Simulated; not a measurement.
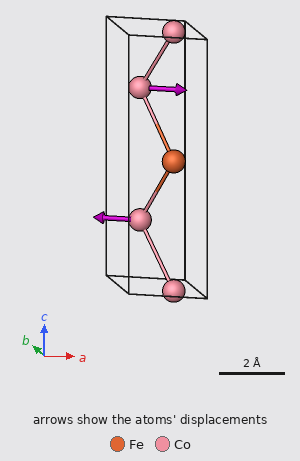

One vibrational mode of solid FeCo3 (a generated structure) at the zone centre. The purple arrows are the displacements of the atoms (eigenvector over the root of the mass), of arbitrary overall length and sign. Style: ball-and-stick. Shown: the cell of the calculation, slightly off an axis.

The calculation used DFT PBE, scalar-relativistic, plane waves, PAW.

Input
```yaml
crystal:
  lattice:
    - [2.4964169037, 0.0, 0.0]
    - [-1.2482084519, 2.161960457, 0.0]
    - [0.0, 0.0, 8.2245712347]
  atoms:
    - { symbol: Fe, position: [0.6666666667, 0.3333333333, 0.5], spin: 2.66 }
    - { symbol: Co, position: [0.6666666667, 0.3333333333, 0.0], spin: 1.84 }
    - { symbol: Co, position: [0.3333333333, 0.6666666667, 0.7555693933], spin: 1.87 }
    - { symbol: Co, position: [0.3333333333, 0.6666666667, 0.2444306067], spin: 1.87 }
basis:
  ecutwfc: 420
kpoints:
  mp_grid: { grid: [24, 24, 6] }
hamiltonian:
  xc: pbe
scf:
  occupations: { method: gaussian, width: 0.2 }
output:
  eigenvalues: true
  populations: true
magnetization:
  spin_polarized: true
phonons:
  method: dfpt
  eigenvectors: true
```

Run as
```bash
dft run input.yaml --threads 4 --pin off --max-ram 8192MiB --backend cpu --events-out ev --progress --plain --runs-dir out
```

The frequencies depend somewhat on the k-mesh and the smearing.

Give the symmetry, activity and frequency of this mode.

Answer. This is the E″ mode (doubly degenerate; one member of the set is drawn) at 84 cm⁻¹, optical level 2 of 6, counted from below, Raman-active by symmetry. The Fe and Co (1e) atoms stay at rest; atoms of one kind move against one another, with no net shift of their sublattice.

Cost: the PBE phonon run behind this took 17 min on 4 threads of Intel Xeon 6975P-C (Granite Rapids), with a peak memory of 5.8 GiB. The host was shared, and the program was a development build.
